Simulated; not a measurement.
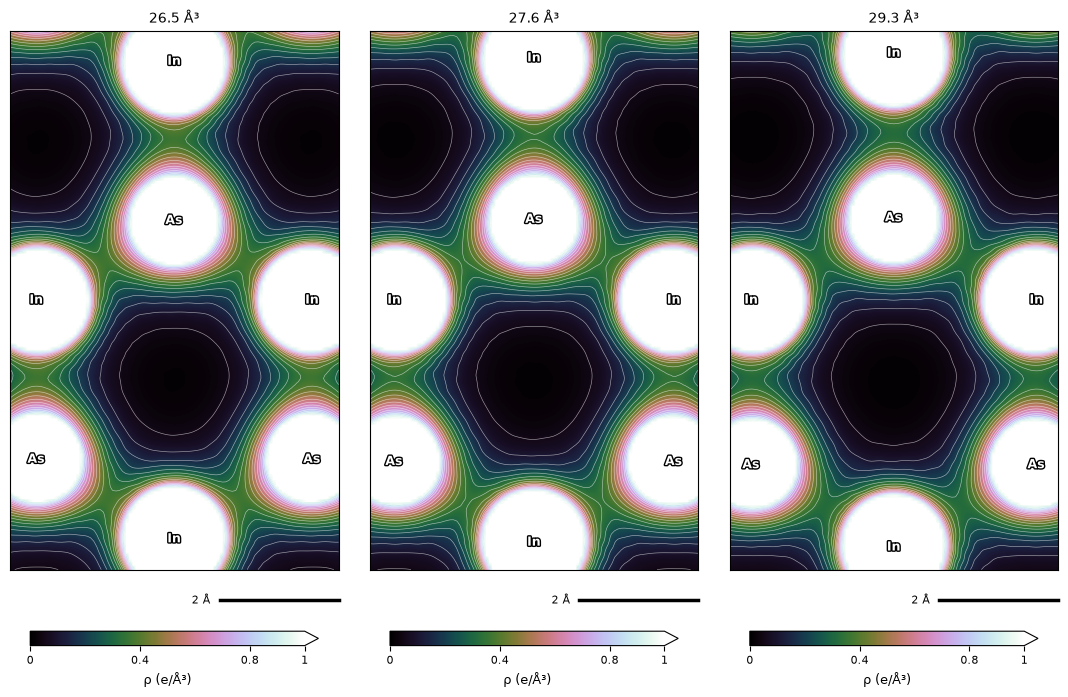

InAs. The valence charge density (pseudo) of cells scaled evenly to different volumes (given per atom above each panel), on the (001) plane of each (indices in the axes of the cell below), at one length scale and on one colour scale.

A generated structure, not necessarily the stable one; PAW files of the earlier set (soft_1).

Computed with Kohn-Sham DFT of a periodic cell, PBE, built-in PAW.

In a PAW calculation such maps are meaningful between the atoms, not at the nuclei.

The largest cell:

```yaml
crystal:
  lattice:
    - [4.82401, 0.00000, 0.00000]
    - [-2.41201, 4.17772, 0.00000]
    - [0.00000, 0.00000, 2.96798]
  atoms:
    - { symbol: In, position: [0.00000, 0.00000, 0.00000] }
    - { symbol: As, position: [0.66667, 0.33333, 0.00000] }
```

| volume (Å³/atom) | In–As contact in the plane (Å) | ρ at its midpoint (e/Å³) | pressure (GPa) | 
| --- | --- | --- | --- |
| 26.52 | 2.676 | 0.369 | 5.6 | 
| 27.09 | 2.695 | ? | ? | 
| 27.65 | 2.713 | 0.349 | 3.1 | 
| 29.34 | 2.768 | 0.322 | 0.2 | 
| 29.91 | 2.785 | 0.313 | −0.6 | 

### What values belong in the row with question marks?

Over the known rows ln ρ falls by 1.50 per Å of In–As distance (a least-squares line), which gives 0.359 e/Å³ at 2.695 Å; the calculation gives 0.359 e/Å³. For the pressure, a straight line in volume between the neighbouring rows gives 4.3 GPa; the calculation gives 4.3.

Cost: 5 timed runs behind this (PBE single point; inputs of 2 atoms) took 3.7 to 3.9 s of wall time each (median 3.7 s), on 2 threads of Arm Neoverse V1. Launch command: `dft run input.yaml --threads 2 --pin off --max-ram 5632MiB --backend cpu --events-out ev --progress --plain --runs-dir out`. The hosts were shared with other jobs. The program was a development build.
